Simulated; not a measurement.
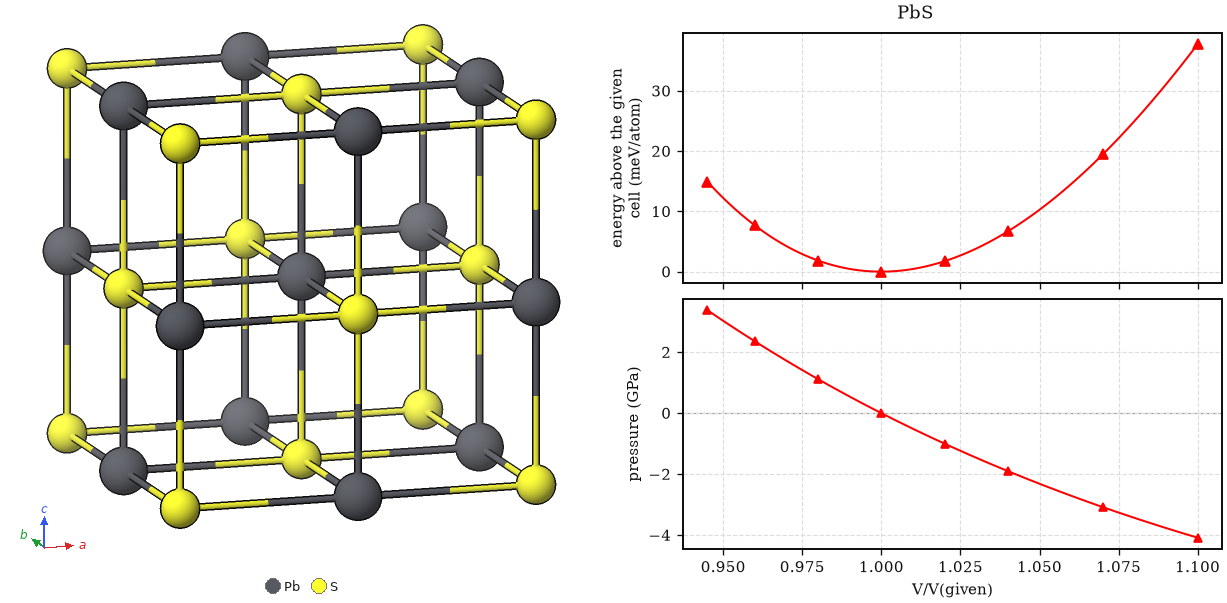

Plotted: energy above the given cell and pressure against V/V(given) for PbS, space group Fm-3m (No. 225) (cell built by us, not taken from a database). The conventional cell is drawn beside the plot.

Cell as given: a = 4.249 Å, b = 4.249 Å, c = 4.249 Å, α = 60.00°, β = 60.00°, γ = 60.00°; 2 atoms.

Computed with an electronic-structure code: plane-wave density functional theory, PAW datasets, Gaussian smearing 0.05 eV: equation of state, the given cell scaled in volume with shape and atoms relaxed at each volume (as far as symmetry leaves them free); third-order Birch-Murnaghan fit. Level: PBE, no spin polarisation.

| setting | value |
| --- | --- |
| PAW set | soft_2 |
| wave cutoff | 420 eV |
| k mesh | 10×10×10 |
| symmetry use | detected |

V(given) is 27.12 Å³/atom.

> What equilibrium volume and bulk modulus follow from the curve?

A third-order Birch–Murnaghan fit gives V0 = 27.12 Å³/atom, B0 = 52.8 GPa and B′ = 4.4.

> How does the pressure vary with V/V(given)?

It falls from 3.374 GPa at V/V(given) 0.945 to −4.089 GPa at 1.100, and changes sign near 1.000.

Time and hardware: 8 of the runs behind this (PBE single point; inputs of 2 atoms) took 0.85 to 6.5 s of wall time each (median 0.92 s), on 2 threads of Arm Neoverse V2. The hosts were shared with other jobs. The program was a development build.
